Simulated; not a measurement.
# MgCl$_{2}$: what the fields show

```
Mg Cl
1.0
     3.67540    0.00000    0.00000
    -1.83770    3.18299    0.00000
     0.00000    0.00001   20.34053
Mg Cl
3 6
Direct
  0.00000 0.00000 0.00000
  0.66667 0.33333 0.33333
  0.33333 0.66667 0.66667
  0.00000 0.00000 0.26587
  0.66667 0.33333 0.59921
  0.33333 0.66667 0.93254
  0.66667 0.33333 0.06746
  0.33333 0.66667 0.40079
  0.00000 0.00000 0.73413
```

Space group R-3m; built by placing these elements on a known structure type.

The calculation used DFT, PAW plane waves, PBE.

In a PAW calculation such maps are meaningful between the atoms, not at the nuclei.

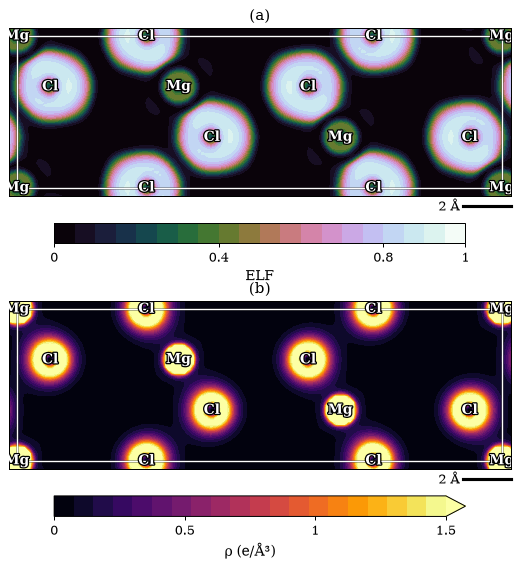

Figure 1. (a) electron localisation function; (b) valence electron density on the (110) plane of the conventional cell.

What do the fields say about this system?

- The plane passes through Mg and Cl nuclei.
- Mg–Cl (2.53 Å): the density is about 0.29 e/Å³ at the midpoint; the ELF peaks at about 0.90 in the valence shell of Cl, 0.9 Å from its nucleus, and falls to about 0.05 next to Mg; an ionic contact with no shared pair.
- The density dies away to nearly zero in the voids.

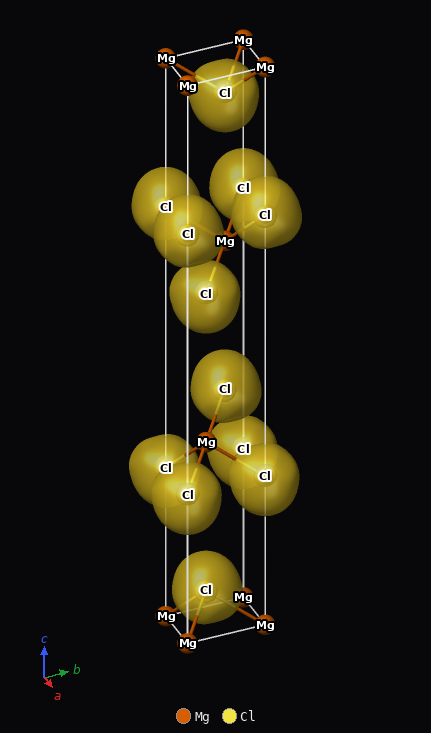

Figure 2. Isosurface of the electron localisation function at 0.7 (yellow), seen slightly off an axis. Only the valence region is drawn (cores and ρ < 0.01 e/Å³ removed). Sticks mark near contacts.

Identify the bonds, lone pairs and shells in this picture.

The ELF exceeds this value in six regions wrapped around Cl (the valence shell of each), counted in one cell of 9 atoms. Any copies at cell faces, edges or corners count once.

Which way does charge flow, and how much by Bader's partition?

Electrons move from Mg towards Cl. Bader charges: Mg +1.71 and Cl −0.85 e.

Does the calculation give a band gap?

It is gapped, with a Kohn–Sham gap of 5.7 eV on the k-point mesh (the band edges may lie off the mesh, which would make the gap smaller).

The run behind this (3 atoms in its input) took 37 s (wall time) on 2 threads of Arm Neoverse V1. The command was `dft run input.yaml --threads 2 --pin off --max-ram 3584MiB --backend cpu --events-out ev --progress --plain --runs-dir out`. The host was shared with other jobs. The program was a development build.
